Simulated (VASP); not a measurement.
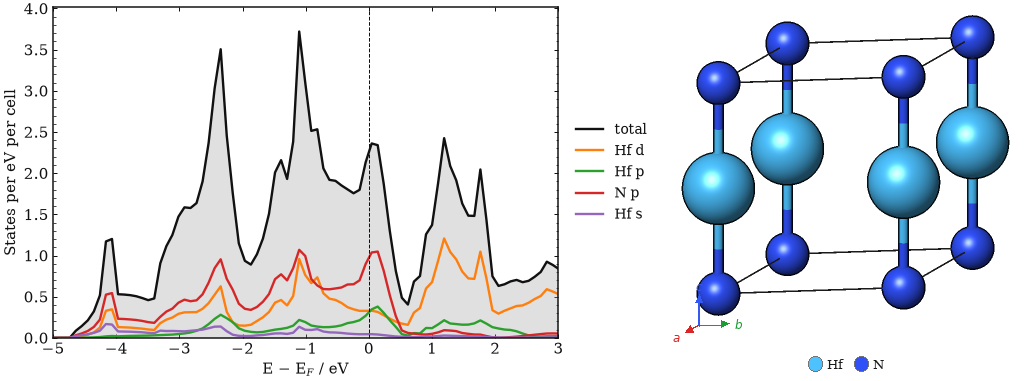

Density of states, beside the structure. Energies are counted from the Fermi level. The partial curves are projected inside the PAW spheres; the rest of the total lies in parts that aren't drawn and between the spheres.

Input of the run:

POSCAR:
```
HfN
1.0
    3.4332100000      0.0000000000      0.0000000000
   -1.7166000000      2.9732400000      0.0000000000
    0.0000000000      0.0000000000      3.9698200000
Hf N
1 1
Direct
    0.0000000000      0.0000000000      0.5000000000
    0.0000000000      0.0000000000      0.0000000000
```

INCAR.step1:
```
PREC = Accurate
ENCUT = 520
EDIFF = 1E-7
ISMEAR = 0
SIGMA = 0.02
LREAL = False
LASPH = True
NELM = 80
ALGO = Fast
ISIF = 2
LWAVE = False
LCHARG = True
LMAXMIX = 4
GGA = PE
NBANDS = 14
```

KPOINTS.step1:
```
regular mesh
0
Gamma
  9 9 7
```

INCAR.step2:
```
PREC = Accurate
ENCUT = 520
EDIFF = 1E-7
ISMEAR = -5
SIGMA = 0.02
LREAL = False
LASPH = True
NELM = 80
ALGO = Fast
ISIF = 2
LWAVE = False
LCHARG = False
LMAXMIX = 4
GGA = PE
LORBIT = 11
NBANDS = 14
NEDOS = 1001
ICHARG = 11
```

KPOINTS.step2:
```
regular mesh
0
Gamma
  14 14 11
```

System: HfN, space group P6/mmm (No. 191), 2 atoms in the cell.

Method: PBE, VASP PAW PBE potentials, release 64 (Hf_pv, N), no spin polarisation, no spin-orbit coupling, 9×9×7 k mesh in the self-consistent step, 520 eV cutoff, Gaussian smearing of 0.02 eV (VASP 6.6.1).

Metal or insulator, and how many states lie at the Fermi level?

It is a metal. The density of states at the Fermi level is about 2 per eV and cell (mean within 0.25 eV), or 1 per atom.

What carries the states at the Fermi level?

By projected weight, the states within 0.3 eV of the Fermi level are N p (57 %), Hf d (21 %) and Hf p (19 %).

The density of states was taken on a 14×14×11 mesh with the tetrahedron method. Spin-orbit coupling is left out, which matters for Hf. The usual form of HfN is rocksalt.

Cost: the VASP run behind this (2 atoms in its input) took 50 s on one MPI rank of AMD EPYC 9R45 (Zen 5). Command: `mpirun -np 1 vasp_std > vasp.out`. The host was shared, so the time is rough.
